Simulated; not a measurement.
Band-structure calculation, with input and output: CsPbBr3 (part 2 of 2)

Continued. System: CsPbBr3 (5 atoms in the cell). Method: DFT, r2SCAN with spin-orbit coupling, plane waves, PAW; cutoff 500 eV, 4×4×4 k-mesh, fixed occupations. The structure was built on a prototype by a generator; it need not be a known phase. The geometry comes from this level: r2SCAN (a point of a series of strains). It belongs to a series of runs on one base structure; here: uniaxial_z strain +3.0%.

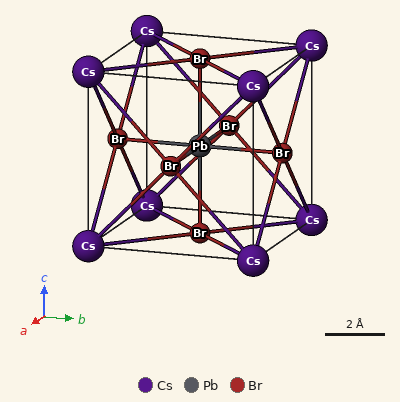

**Figure 1.** The input geometry (ball-and-stick view of the cell of the calculation, seen slightly off an axis). An atom can appear more than once, as a periodic image.

File rho_z.tsv, continued
```
4.216861	7.898075e-2	0.000000e0	0.000000e0	0.000000e0	0.000000e0
4.352889	5.758637e-2	0.000000e0	0.000000e0	0.000000e0	0.000000e0
4.488917	4.562605e-2	0.000000e0	0.000000e0	0.000000e0	0.000000e0
4.624945	4.139184e-2	0.000000e0	0.000000e0	0.000000e0	0.000000e0
4.760972	4.429626e-2	0.000000e0	0.000000e0	0.000000e0	0.000000e0
4.897000	5.472282e-2	0.000000e0	0.000000e0	0.000000e0	0.000000e0
5.033028	7.374149e-2	0.000000e0	0.000000e0	0.000000e0	0.000000e0
5.169056	1.020775e-1	0.000000e0	0.000000e0	0.000000e0	0.000000e0
5.305083	1.381606e-1	0.000000e0	0.000000e0	0.000000e0	0.000000e0
5.441111	1.765516e-1	0.000000e0	0.000000e0	0.000000e0	0.000000e0
5.577139	2.092456e-1	0.000000e0	0.000000e0	0.000000e0	0.000000e0
5.713167	2.303868e-1	0.000000e0	0.000000e0	0.000000e0	0.000000e0
5.849195	2.401182e-1	0.000000e0	0.000000e0	0.000000e0	0.000000e0
5.985222	2.430260e-1	0.000000e0	0.000000e0	0.000000e0	0.000000e0
```

File v_z.tsv
```
# z_ang	v_es[eV]	v_tot[eV]	b_x[eV]	b_y[eV]	b_z[eV]
# format = dft-planar-average/11
# xc	r2scan
# density_cutoff_ev	2000
# datasets	Cs=:simpson_from_first_knot:soft:shift=0	Pb=:simpson_from_first_knot:soft:shift=0	Br=:simpson_from_first_knot:soft:shift=0
# lattice	5.942961320	0.000000000	0.000000000
# lattice	0.000000000	5.942961320	0.000000000
# lattice	0.000000000	0.000000000	6.121250159
# sites	5
# site	55	0.000000000	0.000000000	0.000000000
# site	82	2.971480660	2.971480660	3.060625080
# site	35	2.971480660	2.971480660	0.000000000
# site	35	2.971480660	0.000000000	3.060625080
# site	35	0.000000000	2.971480660	3.060625080
0.000000	-1.071188e0	-1.050644e1	0.000000e0	0.000000e0	0.000000e0
0.136028	-8.953885e-1	-1.022215e1	0.000000e0	0.000000e0	0.000000e0
0.272056	-3.692496e-1	-9.362104e0	0.000000e0	0.000000e0	0.000000e0
0.408083	4.959224e-1	-8.026672e0	0.000000e0	0.000000e0	0.000000e0
0.544111	1.653222e0	-6.354742e0	0.000000e0	0.000000e0	0.000000e0
0.680139	2.964801e0	-4.491856e0	0.000000e0	0.000000e0	0.000000e0
0.816167	4.210545e0	-2.677020e0	0.000000e0	0.000000e0	0.000000e0
0.952194	5.205438e0	-1.097831e0	0.000000e0	0.000000e0	0.000000e0
1.088222	5.917567e0	1.975851e-1	0.000000e0	0.000000e0	0.000000e0
1.224250	6.381681e0	1.141571e0	0.000000e0	0.000000e0	0.000000e0
1.360278	6.639079e0	1.614042e0	0.000000e0	0.000000e0	0.000000e0
1.496306	6.744328e0	1.680682e0	0.000000e0	0.000000e0	0.000000e0
1.632333	6.708313e0	1.417351e0	0.000000e0	0.000000e0	0.000000e0
1.768361	6.518775e0	8.288221e-1	0.000000e0	0.000000e0	0.000000e0
1.904389	6.144177e0	-1.462172e-1	0.000000e0	0.000000e0	0.000000e0
2.040417	5.492143e0	-1.553709e0	0.000000e0	0.000000e0	0.000000e0
2.176445	4.315308e0	-3.557543e0	0.000000e0	0.000000e0	0.000000e0
2.312472	2.422314e0	-6.316939e0	0.000000e0	0.000000e0	0.000000e0
2.448500	4.712800e-2	-9.541967e0	0.000000e0	0.000000e0	0.000000e0
2.584528	-2.293311e0	-1.271834e1	0.000000e0	0.000000e0	0.000000e0
2.720556	-4.181959e0	-1.542598e1	0.000000e0	0.000000e0	0.000000e0
2.856583	-5.446936e0	-1.739728e1	0.000000e0	0.000000e0	0.000000e0
2.992611	-6.070849e0	-1.842119e1	0.000000e0	0.000000e0	0.000000e0
3.128639	-6.070849e0	-1.842119e1	0.000000e0	0.000000e0	0.000000e0
3.264667	-5.446936e0	-1.739728e1	0.000000e0	0.000000e0	0.000000e0
3.400695	-4.181959e0	-1.542598e1	0.000000e0	0.000000e0	0.000000e0
3.536722	-2.293311e0	-1.271834e1	0.000000e0	0.000000e0	0.000000e0
3.672750	4.712800e-2	-9.541967e0	0.000000e0	0.000000e0	0.000000e0
3.808778	2.422314e0	-6.316939e0	0.000000e0	0.000000e0	0.000000e0
3.944806	4.315308e0	-3.557543e0	0.000000e0	0.000000e0	0.000000e0
4.080833	5.492143e0	-1.553709e0	0.000000e0	0.000000e0	0.000000e0
4.216861	6.144177e0	-1.462172e-1	0.000000e0	0.000000e0	0.000000e0
4.352889	6.518775e0	8.288221e-1	0.000000e0	0.000000e0	0.000000e0
4.488917	6.708313e0	1.417351e0	0.000000e0	0.000000e0	0.000000e0
4.624945	6.744328e0	1.680682e0	0.000000e0	0.000000e0	0.000000e0
4.760972	6.639079e0	1.614042e0	0.000000e0	0.000000e0	0.000000e0
4.897000	6.381681e0	1.141571e0	0.000000e0	0.000000e0	0.000000e0
5.033028	5.917567e0	1.975851e-1	0.000000e0	0.000000e0	0.000000e0
5.169056	5.205438e0	-1.097831e0	0.000000e0	0.000000e0	0.000000e0
5.305083	4.210545e0	-2.677020e0	0.000000e0	0.000000e0	0.000000e0
5.441111	2.964801e0	-4.491856e0	0.000000e0	0.000000e0	0.000000e0
5.577139	1.653222e0	-6.354742e0	0.000000e0	0.000000e0	0.000000e0
5.713167	4.959224e-1	-8.026672e0	0.000000e0	0.000000e0	0.000000e0
5.849195	-3.692496e-1	-9.362104e0	0.000000e0	0.000000e0	0.000000e0
5.985222	-8.953885e-1	-1.022215e1	0.000000e0	0.000000e0	0.000000e0
```

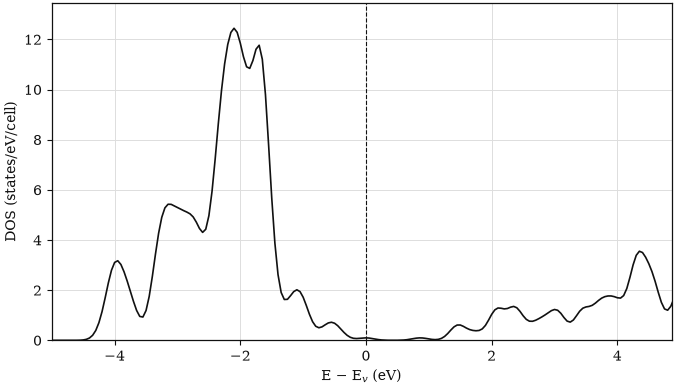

**Figure 2.** Density of states (the curve is built from the levels of the k mesh with Gaussians 0.3 eV wide, which also blur the band edges), with energies from the valence-band top. There is a gap of 0.86 eV on the k-point mesh. Small ripples come from the finite k-point mesh.

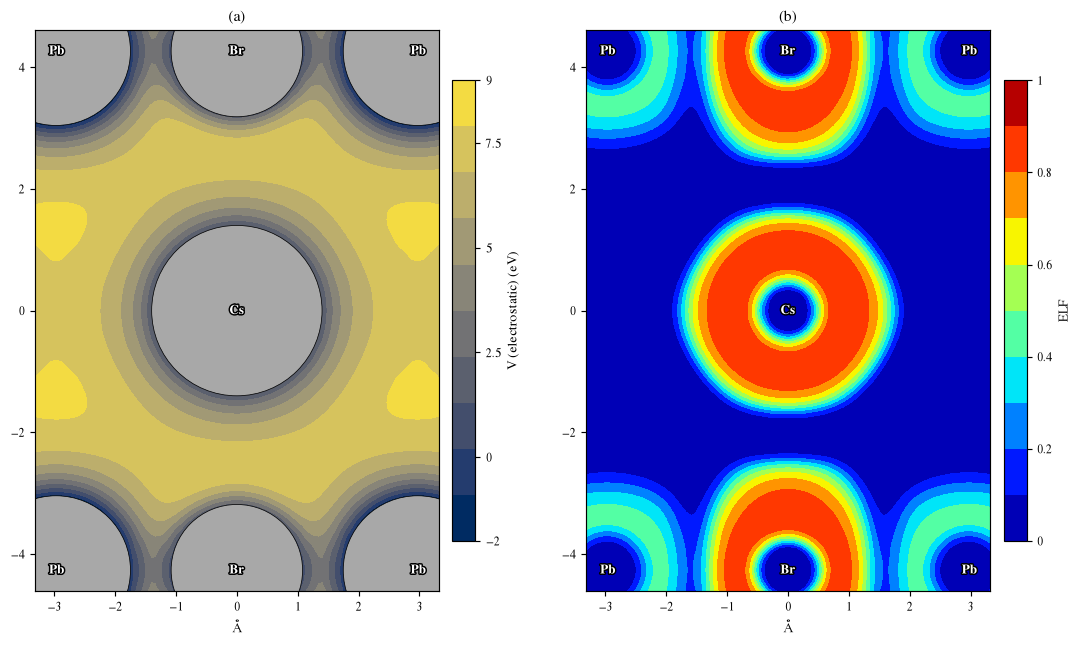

**Figure 3.** (a) electrostatic potential (local pseudopotential plus Hartree) felt by an electron; (b) ELF on the (011̄) plane of the conventional cell. Grey discs, where drawn, cover atomic cores. Pb–Br (2.97 Å): the ELF peaks at about 0.85 in the valence shell of Br, 0.8 Å from its nucleus, and drops to about 0.20 between the two atoms. Cs–Br (4.27 Å): the ELF is about 0 at the midpoint, as expected for two separate closed shells. The strong features right at Cs lie inside the PAW spheres (semicore, d or f shells) and say nothing about bonding. Outside the cores the potential energy rises away from the atoms and is highest about 2.2 Å from the nearest atoms; outside the discs it spans about 9 eV, and its zero is arbitrary. In a PAW calculation such maps are meaningful between the atoms, not at the nuclei.

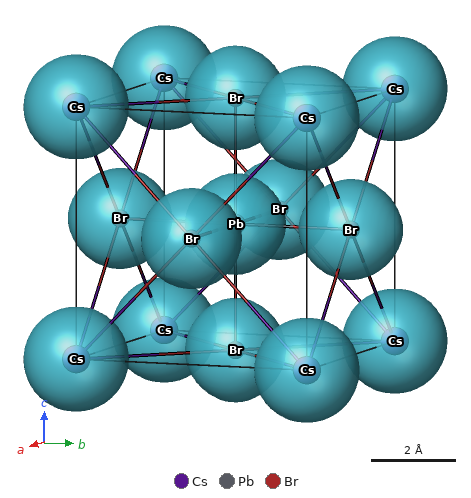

**Figure 4.** Isosurface of the valence charge density (pseudo) at 0.3 e/Å³ (cyan), seen slightly off an axis. Sticks mark near contacts. The outline is the cell set on symmetry axes. At this value the density breaks into separate islands; it holds about 75 % of the electrons treated as valence (semicore included). It is pinched off along the Pb–Br (2.97 Å), Cs–Br (4.20 Å), Pb–Br (3.06 Å) and Cs–Br (4.27 Å) contacts. On the grid the lowest density along these lines, outside the cores, is 0.23 e/Å³ (Pb–Br, 2.97 Å), 0.02 e/Å³ (Cs–Br, 4.20 Å), 0.19 e/Å³ (Pb–Br, 3.06 Å) and 0.02 e/Å³ (Cs–Br, 4.27 Å).

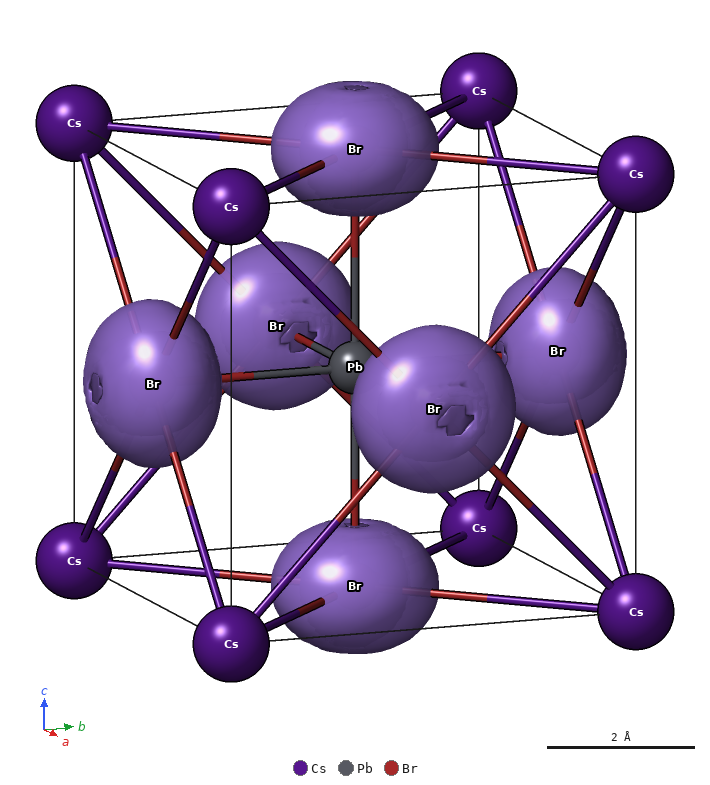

**Figure 5.** Isosurface of the electron localisation function at 0.85 (purple), seen slightly off an axis. Only the valence region is drawn (cores and ρ < 0.01 e/Å³ removed). Sticks mark near contacts. The outline is the cell set on symmetry axes. Along the contacts the grid gives the following. Pb–Br (2.97 Å): the ELF peaks at about 0.85 in the valence shell of Br, 0.8 Å from its nucleus, and drops to about 0.20 between the two atoms.

This output came from the following input.

Input
```yaml
crystal:
  lattice:
    - [5.9429613195, 0.0, 0.0]
    - [0.0, 5.9429613195, 0.0]
    - [0.0, 0.0, 6.1212501591]
  atoms:
    - { symbol: Cs, position: [0.0, 0.0, 0.0] }
    - { symbol: Pb, position: [0.5, 0.5, 0.5] }
    - { symbol: Br, position: [0.5, 0.5, 0.0] }
    - { symbol: Br, position: [0.5, 0.0, 0.5] }
    - { symbol: Br, position: [0.0, 0.5, 0.5] }
kpoints:
  mp_grid: { grid: [4, 4, 4] }
  band_path:
    path: [[0.0, 0.0, 0.0], [0.0, 0.5, 0.0], [0.5, 0.5, 0.0], [0.5, 0.5, 0.5]]
    npoints: 1
hamiltonian:
  xc: r2scan
scf:
  occupations: { method: fixed }
  n_extra_bands: 10
magnetization:
  noncollinear: true
  spin_orbit: true
output:
  forces: true
  stress: true
  eigenvalues: true
  write_density: true
  write_potential: true
  elf: true
  volumetric_format: npy
```

Results in brief

```json
{"quantity": "outcome", "value": "converged"}
{"quantity": "space group (tolerance 0.01 Å)", "value": "P4/mmm (123)"}
{"quantity": "electrons treated", "value": "44"}
{"quantity": "free energy", "value": "−25935.9495 eV"}
{"quantity": "Fermi energy", "value": "2.739 eV"}
{"quantity": "gap on the k-point mesh", "value": "0.86 eV"}
{"quantity": "net moment of the cell", "value": "0.00 μB"}
{"quantity": "integrated absolute moment", "value": "0.00 μB"}
{"quantity": "pressure", "value": "−0.59 GPa"}
{"quantity": "largest force (length of the vector)", "value": "under 0.001 eV/Å"}
{"quantity": "hardware", "value": "1 × NVIDIA H100 80GB HBM3, 2 threads of AMD EPYC (Zen 3), 264 GiB of memory available, shared host"}
{"quantity": "wall time", "value": "8.1 s (CPU time 13 s)"}
{"quantity": "peak memory", "value": "1.7 GiB"}
```
